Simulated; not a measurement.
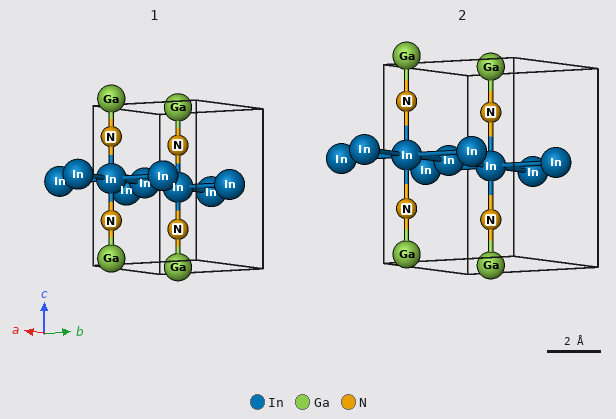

Two geometries of crystalline In3GaN2 (a generated structure, set up in P4/mmm) (coarse preliminary run), drawn at one scale. One is the start of a relaxation, the other its converged end. Style: ball-and-stick. Shown: the cell of the calculation, repeated 2 × 1 × 1 with one cell outlined, from a free direction.

Level of theory: DFT PBE, scalar-relativistic, plane waves, PAW. Settings: plane-wave cutoff 420 eV; k-point mesh 4 × 4 × 4; occupations gaussian; smearing width 0.1 eV; no spin polarisation; cell and atoms relaxed; force threshold 0.04 eV/Å; at most 70 steps.

### Which of the two is the end point?

Structure 2 is the relaxed one. After 11 accepted moves (13 points after the start) the energy has fallen by 16.189 eV per cell of the calculation. The largest force component goes from 2.8 to 0.0028 eV/Å. The pressure goes from 74.82 to 0.14 GPa. The SCF was repeated twice at an unchanged geometry on a basis and grid sized afresh for the cell, which shifted the energy by 0.852 eV per cell of the calculation at most. The largest moves relative to the cell, 0.057 Å, are those of N atoms. Ga and In stay in place. Cell: a = b 4.675 → 5.900 Å (+26.2 %), c 6.103 → 7.584 Å (+24.3 %). Volume +98.0 %. Among the contacts that change: In–In 2.337 → 2.950 Å, In–N 1.602 → 2.048 Å, Ga–N 1.449 → 1.744 Å. The space group stays P4/mmm (No. 123).

Time and hardware: the PBE cell relaxation behind this (6 atoms in its input) took 2 min of wall time on one thread of Arm Neoverse V1, with a peak memory of 0.53 GiB. Launch command: `dft run input.yaml --threads 1 --pin off --max-ram 2560MiB --backend cpu --events-out ev --progress --plain --runs-dir out`. The host was shared, and the program was a development build.
